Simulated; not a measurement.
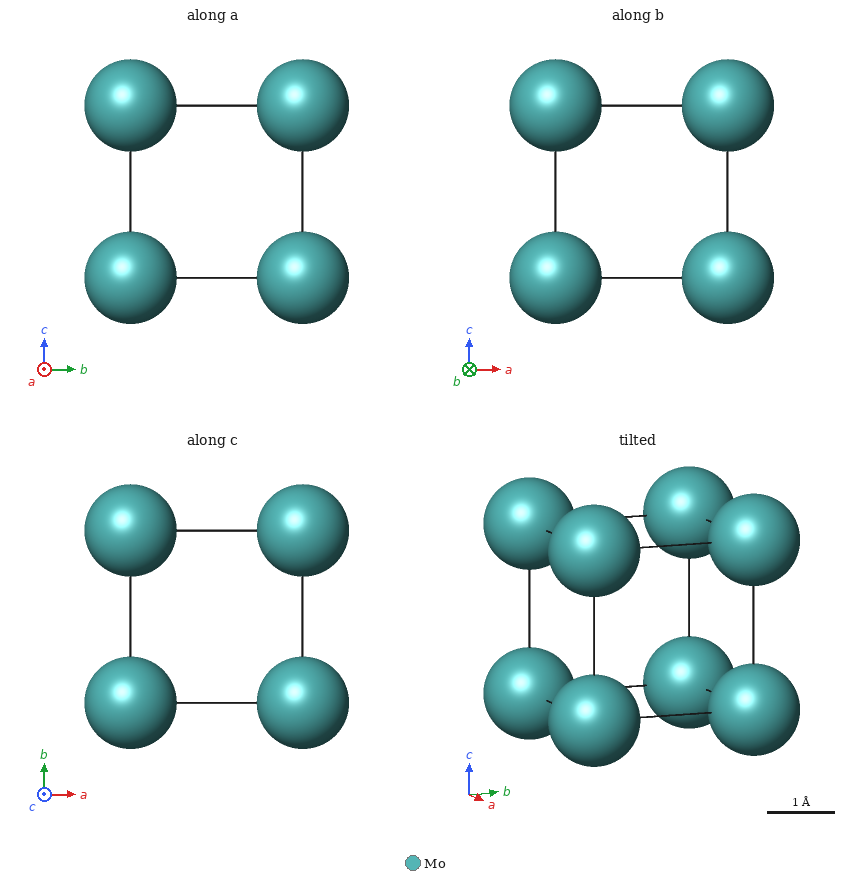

Drawn in the spheres-only manner and seen along the a axis, along the b axis, along the c axis and slightly off an axis. The wireframe shows the conventional unit cell.

Lattice parameters: a = 2.5747 Å, b = 2.5747 Å, c = 2.5747 Å, α = 90.000°, β = 90.000°, γ = 90.000°.

Question: Convert the drawing into a CIF with its space group and independent sites.

Answer:
```cif
data_structure
_symmetry_space_group_name_H-M 'P m -3 m'
_symmetry_Int_Tables_number 221
_cell_length_a 2.5747
_cell_length_b 2.5747
_cell_length_c 2.5747
_cell_angle_alpha 90.000
_cell_angle_beta 90.000
_cell_angle_gamma 90.000
_cell_volume 17.07
loop_
_atom_site_label
_atom_site_type_symbol
_atom_site_symmetry_multiplicity
_atom_site_Wyckoff_symbol
_atom_site_fract_x
_atom_site_fract_y
_atom_site_fract_z
_atom_site_occupancy
Mo1 Mo 1 a 0.0000 0.0000 0.0000 1
```

The initial geometry was a structure type filled with this element by a generator (whether the element takes this form wasn't checked). Earlier steps of the study may have refined or changed the cell and positions. It went into a calculation with the program.

The PBEsol equation of state behind this took 0.93 s on 2 threads of Arm Neoverse V2. The host was shared, and the program was a development build.
